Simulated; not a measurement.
**Run report: DyTe, single-point calculation (part 1 of 2)**

The run: single-point calculation of DyTe (2 atoms in the cell). Method and program: DFT, PBE, plane waves, PAW.

The structure was built on a prototype by a generator; it need not be a known phase. The run did not end well.

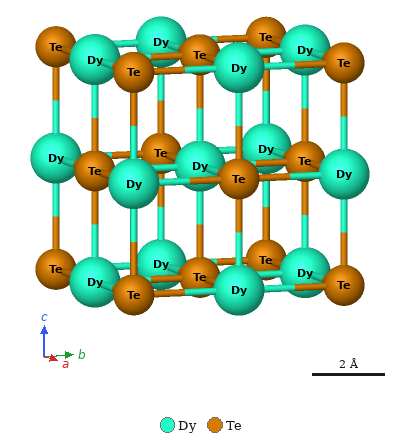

Fig. 1: The structure as given in the input (ball-and-stick view of the cell 4 times as large as that of the calculation, set on its symmetry axes, seen slightly off an axis). Near neighbours in the crystal (not all of them lie inside the picture): Dy has 6 Te at 3.16 Å; Te has 6 Dy at 3.16 Å.

### Input file
```yaml
crystal:
  lattice:
    - [0.0, 3.1554749965, 3.1554749965]
    - [3.1554749965, 0.0, 3.1554749965]
    - [3.1554749965, 3.1554749965, 0.0]
  atoms:
    - { symbol: Dy, position: [0.5, 0.5, 0.5], spin: 5.0 }
    - { symbol: Te, position: [0.0, 0.0, 0.0] }
basis:
  ecutwfc: 420
  ecutrho_ratio: 4
kpoints:
  mp_grid: { grid: [10, 10, 10] }
hamiltonian:
  xc: pbe
scf:
  occupations: { method: cold, width: 0.1 }
  convergence: { dr2_threshold: 1.0e-09 }
output:
  forces: true
  stress: true
magnetization:
  spin_polarized: true
```

Machine: 2 threads of Arm Neoverse N1, 24 GiB of memory available, shared host.

Launched with:
```bash
dft run input.yaml --threads 2 --pin off --max-ram 2662MiB --backend cpu --events-out ev --progress --plain --runs-dir out
```

### Output
```
Warning: output.stress: scf.convergence.dr2_threshold = 1e-9 eV is looser than the 2e-10 eV advised for a printed stress (1e-10 eV for each atom of the cell: 2). What an SCF threshold leaves in a stress goes as its square root, and in the free energy as the threshold itself, and one threshold admits the most on a small cell: of the crystals measured, under no hybrid functional and no lock of the moments, on runs that ended without the residual-converged pass, on stresses that held no estimate of that error, the worst erred by over 100 MPa in a component at 1e-7 eV an atom and by under 5 at 1e-10. Set scf.convergence.dr2_threshold to 2e-10 eV or tighter. The threshold is an SCF's pass mark: one that does not reach it within its budget of iterations ends unconverged, or closes short of it on a stop that the run arms, and scf.convergence.dr2_threshold's page says what that costs each kind of run
Engine: dft, aarch64-unknown-linux-gnu
Pseudopotentials: kind: paw
Pseudopotential: Dy, paw, valence charge 20, recommended cutoff 420 eV (normal), Dy.paw
Pseudopotential: Te, paw, valence charge 16, recommended cutoff 420 eV (normal), Te.paw
Functional definition: PBE
  parameter kappa = 0.804
  parameter beta = 0.06672455060314922
  exchange = pbe_x(kappa = kappa, mu = beta*pi^2/3)
  correlation = pbe_c(beta = beta)
Crystal: 2 atoms, lattice volume = 62.838 Å³
Basis set: ecut = 420 eV, 1243 PW (Γ), exchange–correlation on 60×60×60 points (8 copies of the dense FFT grid, shifted against one another)
Bands: 25, of which v1, the nominal top of the filled ones, is band 18 counted from 1 (17 counted from 0)
Symmetry: 48 space group operations
Space group: Fm-3m (ITA 225), of the structure as read, at distance tolerance 4.0e-5 Å
Magnetic group: BNS 225.116 (UNI 1618), of the structure as read, at distance tolerance 4.0e-5 Å
k-points: 47 of 1000
Non-local potential: Dy, projectors of the file, l = 0: 3, l = 1: 2, l = 2: 2, l = 3: 3
Non-local potential: Te, projectors of the file, l = 0: 2, l = 1: 2, l = 2: 2, l = 3: 2
PAW form: soft (Blöchl's): semilocal exchange-correlation on the pseudo side does not see the compensation charge
PAW one-centre angular grid: Dy, 590 points (default); XC on 64 Gauss nodes
PAW one-centre angular grid: Te, 590 points (default); XC on 64 Gauss nodes
Initial density: superposition of atomic densities (chi_scale 0.1, normalization cell, long waves kept (reshape's long-wave potential 0.00 eV rms))
Starting moments: Σ|m| = 5 μB on 1 of 2 sites
Initial wavefunctions: pseudopotential atomic-orbital guess
Functional: x = pbe(κ = 0.804, μ = 0.2195149727645171), c = pbe(β = 0.06672455060314922)
SCF iter   1: F=—  HF=-17588.551122 eV  |F-HF|=—  |Δ(HF+E_count)|=         —  Δρ=3.31e-2 (↑2.61e-2 ↓3.31e-2)  dr2=3.33e0  dr2_m=4.03e-2  M=4.436 μB ∫|m|=4.539 μB  β_m=0.30  ethr=3.10e-3  ⟨swp⟩=5.7  Hψ=10436  notcnv=0
Mixer restart at iter 1: flushing history
preconditioner: auto → Kerker (q_TF=auto, 2.486 Å⁻¹)  [metal: Δε(μ)=0.001 eV  Ē_g=5.214 eV  σ=0.100 eV  W_gap=0.01  n_scr=14 (ndim 8)  ℏωp=19.9 eV  f_vac=0.000  D(μ)=21.00/eV (n_scr^D=530)]
spin=Collinear: Kerker preconditioning applied to the charge; magnetization (m = ρ↑ − ρ↓) channel mixes plain (no charge-response kernel on spin).
SCF iter   2: F=—  HF=-17588.376821 eV  |F-HF|=—  |Δ(HF+E_count)|=   1.74e-1  Δρ=2.26e-2 (↑1.50e-2 ↓2.26e-2)  dr2=1.32e0  dr2_m=3.54e-2  M=4.438 μB ∫|m|=4.526 μB  β_m=0.51  ethr=3.10e-3  ⟨swp⟩=3.1  Hψ=4802  notcnv=0  defer=61
SCF iter   3: F=—  HF=-17588.398457 eV  |F-HF|=—  |Δ(HF+E_count)|=   2.16e-2  Δρ=1.44e-2 (↑7.13e-3 ↓1.44e-2)  dr2=4.17e-1  dr2_m=1.15e-2  M=4.370 μB ∫|m|=4.442 μB  β_m=0.52  ethr=3.10e-3  ⟨swp⟩=4.0  Hψ=5435  notcnv=0  defer=83
SCF iter   4: F=—  HF=-17588.319880 eV  |F-HF|=—  |Δ(HF+E_count)|=   7.86e-2  Δρ=4.08e-3 (↑4.08e-3 ↓3.51e-3)  dr2=1.79e-2  dr2_m=3.67e-3  M=4.344 μB ∫|m|=4.410 μB  β_m=0.59  ethr=1.16e-3  ⟨swp⟩=3.5  Hψ=5448  notcnv=0  defer=92
SCF iter   5: F=—  HF=-17588.337186 eV  |F-HF|=—  |Δ(HF+E_count)|=   1.73e-2  Δρ=2.01e-3 (↑1.55e-3 ↓2.01e-3)  dr2=1.31e-2  dr2_m=2.92e-4  M=4.353 μB ∫|m|=4.418 μB  β_m=0.74  ethr=4.97e-5  ⟨swp⟩=2.5  Hψ=4878  notcnv=0  defer=128
SCF iter   6: F=—  HF=-17588.337502 eV  |F-HF|=—  |Δ(HF+E_count)|=   3.16e-4  Δρ=1.60e-3 (↑7.02e-4 ↓1.60e-3)  dr2=2.24e-3  dr2_m=2.24e-4  M=4.360 μB ∫|m|=4.427 μB  β_m=0.87  ethr=3.64e-5  ⟨swp⟩=2.1  Hψ=3587  notcnv=0  defer=126
SCF iter   7: F=—  HF=-17588.340896 eV  |F-HF|=—  |Δ(HF+E_count)|=   3.39e-3  Δρ=5.26e-4 (↑3.35e-4 ↓5.26e-4)  dr2=1.14e-4  dr2_m=8.06e-5  M=4.371 μB ∫|m|=4.441 μB  β_m=0.90  ethr=6.22e-6  ⟨swp⟩=2.0  Hψ=4747  notcnv=0  defer=137
SCF iter   8: F=—  HF=-17588.341126 eV  |F-HF|=—  |Δ(HF+E_count)|=   2.30e-4  Δρ=1.86e-4 (↑6.36e-5 ↓1.86e-4)  dr2=1.78e-5  dr2_m=6.66e-6  M=4.373 μB ∫|m|=4.444 μB  β_m=0.95  ethr=3.18e-7  ⟨swp⟩=2.0  Hψ=4330  notcnv=0  defer=140
SCF iter   9: F=—  HF=-17588.312974 eV  |F-HF|=—  |Δ(HF+E_count)|=         —  Δρ=7.42e-4 (↑5.78e-5 ↓7.42e-4)  dr2=2.92e-4  dr2_m=7.42e-5  M=4.379 μB ∫|m|=4.451 μB  β_m=0.95  ethr=4.96e-8  ⟨swp⟩=2.1  Hψ=4077  notcnv=0  defer=140
Mixer restart at iter 9: flushing history
iteration 9: the input's own smearing fills from here on; a Gaussian of 0.1 eV has filled iterations ahead of it
SCF iter  10: F=—  HF=-17588.313856 eV  |F-HF|=—  |Δ(HF+E_count)|=   8.82e-4  S|Δr|=    0.00e0  Δρ=4.01e-3 (↑4.89e-4 ↓4.01e-3)  dr2=9.47e-3  dr2_m=1.91e-3  M=4.352 μB ∫|m|=4.422 μB  β_m=0.42  ethr=4.96e-8  ⟨swp⟩=3.0  Hψ=4743  notcnv=0  defer=140  recentre
SCF iter  11: F=—  HF=-17588.312971 eV  |F-HF|=—  |Δ(HF+E_count)|=   8.84e-4  S|Δr|=    0.00e0  Δρ=5.94e-4 (↑5.02e-5 ↓5.94e-4)  dr2=1.97e-4  dr2_m=4.61e-5  M=4.379 μB ∫|m|=4.450 μB  β_m=0.32  ethr=4.96e-8  ⟨swp⟩=3.0  Hψ=4701  notcnv=0  defer=140
SCF iter  12: F=—  HF=-17588.312956 eV  |F-HF|=—  |Δ(HF+E_count)|=   1.55e-5  S|Δr|=    0.00e0  Δρ=6.92e-5 (↑1.92e-5 ↓6.92e-5)  dr2=2.89e-6  dr2_m=9.34e-7  M=4.376 μB ∫|m|=4.447 μB  β_m=0.56  ethr=4.96e-8  ⟨swp⟩=2.0  Hψ=3715  notcnv=0  defer=140
SCF iter  13: F=—  HF=-17588.312956 eV  |F-HF|=—  |Δ(HF+E_count)|=   2.81e-7  S|Δr|=    0.00e0  Δρ=8.31e-5 (↑9.35e-6 ↓8.31e-5)  dr2=3.09e-6  dr2_m=9.62e-7  M=4.376 μB ∫|m|=4.447 μB  β_m=0.78  ethr=8.02e-9  ⟨swp⟩=2.0  Hψ=3307  notcnv=0  defer=140
SCF iter  14: F=—  HF=-17588.312956 eV  |F-HF|=—  |Δ(HF+E_count)|=   1.26e-7  S|Δr|=    0.00e0  Δρ=6.63e-5 (↑8.22e-6 ↓6.63e-5)  dr2=2.42e-6  dr2_m=5.25e-7  M=4.376 μB ∫|m|=4.447 μB  β_m=0.89  ethr=8.02e-9  ⟨swp⟩=1.0  Hψ=2207  notcnv=0  defer=140
SCF iter  15: F=—  HF=-17588.312956 eV  |F-HF|=—  |Δ(HF+E_count)|=   1.80e-7  S|Δr|=    0.00e0  Δρ=6.37e-6 (↑1.62e-6 ↓6.37e-6)  dr2=2.72e-8  dr2_m=4.12e-9  M=4.376 μB ∫|m|=4.447 μB  β_m=0.78  ethr=6.72e-9  ⟨swp⟩=1.0  Hψ=2207  notcnv=0  defer=140
SCF iter  16: F=—  HF=-17588.312956 eV  |F-HF|=—  |Δ(HF+E_count)|=   5.09e-9  S|Δr|=    0.00e0  Δρ=2.10e-6 (↑4.57e-7 ↓2.10e-6)  dr2=3.87e-9  dr2_m=5.47e-10  M=4.376 μB ∫|m|=4.447 μB  β_m=0.89  ethr=7.56e-11  ⟨swp⟩=2.2  Hψ=2862  notcnv=0  defer=140
SCF iter  17: F=—  HF=-17588.312956 eV  |F-HF|=—  |Δ(HF+E_count)|=  3.64e-11  S|Δr|=    0.00e0  Δρ=1.50e-6 (↑3.20e-7 ↓1.50e-6)  dr2=1.79e-9  dr2_m=2.58e-10  M=4.376 μB ∫|m|=4.447 μB  β_m=0.74  ethr=2.78e-12  ⟨swp⟩=10.1  Hψ=10897  notcnv=0
SCF iter  18: F=-17588.312956 eV  HF=-17588.312956 eV  |F-HF|=1.82e-11  |Δ(HF+E_count)|=  1.86e-10  S|Δr|=    0.00e0  Δρ=1.01e-7 (↑8.46e-8 ↓1.01e-7)  dr2=2.03e-11  dr2_m=1.59e-12  M=4.376 μB ∫|m|=4.447 μB  ethr=2.78e-12  ⟨swp⟩=4.0  Hψ=7009  notcnv=0
SCF 1 converged in 18 iterations: F = -17588.312956 eV  dr2 = 2.03e-11
  greatest PAW one-centre occupation: 0.998 electrons in one spin orbital (limit 2), on the Te atom at site 1 (counted from 0), in its partial waves of l = 2
Initial density: read from a saved state, or passed on in memory by an earlier SCF of this step, an earlier step, the calling program or the single point that the run made first
Starting moments: Σ|m| = 5 μB on 1 of 2 sites; this step starts from the density that it was given
Initial wavefunctions: those read from a saved state, or passed on in memory by an earlier step or the calling program
iter 1 solved again at ethr=4.92e-5 eV; its pass at ethr=3.10e-3 eV (dr2=1.77e-2 eV) is discarded
SCF iter   1: F=—  HF=-17588.408140 eV  |F-HF|=—  |Δ(HF+E_count)|=         —  Δρ=6.00e-3 (↑5.22e-4 ↓6.00e-3)  dr2=1.77e-2  dr2_m=5.38e-3  M=4.434 μB ∫|m|=4.495 μB  β_m=0.30  ethr=4.92e-5  ⟨swp⟩=1.0  Hψ=9893  notcnv=0
preconditioner: auto → Kerker (q_TF=auto, 2.486 Å⁻¹)  [metal: Δε(μ)=0.045 eV  Ē_g=5.770 eV  σ=0.100 eV  W_gap=0.11  n_scr=14 (ndim 8)  ℏωp=19.9 eV  f_vac=0.000  D(μ)=3.91/eV (n_scr^D=50)]
spin=Collinear: Kerker preconditioning applied to the charge; magnetization (m = ρ↑ − ρ↓) channel mixes plain (no charge-response kernel on spin).
SCF iter   2: F=—  HF=-17588.409187 eV  |F-HF|=—  |Δ(HF+E_count)|=   1.05e-3  Δρ=4.70e-3 (↑1.04e-3 ↓4.70e-3)  dr2=1.50e-2  dr2_m=2.02e-3  M=4.370 μB ∫|m|=4.431 μB  β_m=0.23  ethr=4.92e-5  ⟨swp⟩=2.0  Hψ=3160  notcnv=0
SCF iter   3: F=—  HF=-17588.407000 eV  |F-HF|=—  |Δ(HF+E_count)|=   2.19e-3  Δρ=1.85e-3 (↑3.07e-4 ↓1.85e-3)  dr2=1.45e-3  dr2_m=6.37e-4  M=4.411 μB ∫|m|=4.472 μB  β_m=0.31  ethr=4.16e-5  ⟨swp⟩=2.0  Hψ=3086  notcnv=0
SCF iter   4: F=-17588.406847 eV  HF=-17588.406909 eV  |F-HF|=6.16e-5  |Δ(HF+E_count)|=   9.12e-5  Δρ=3.56e-4 (↑1.07e-4 ↓3.56e-4)  dr2=8.65e-5  dr2_m=2.68e-5  M=4.407 μB ∫|m|=4.468 μB  ethr=2.78e-7  ⟨swp⟩=2.1  Hψ=6341  notcnv=0
SCF 2 converged in 4 iterations: F = -17588.406847 eV  dr2 = 8.65e-5
Symmetry: 24 space group operations
k-points: 61 of 1000
iter 1 solved again at ethr=2.37e-7 eV; its pass at ethr=2.78e-6 eV (dr2=8.54e-5 eV) is discarded
```

Timing: the run behind this (2 atoms in its input) was stopped at its time limit after 6.5 min of wall time on 2 threads of Arm Neoverse N1. The machine was shared, and the program was a development build.
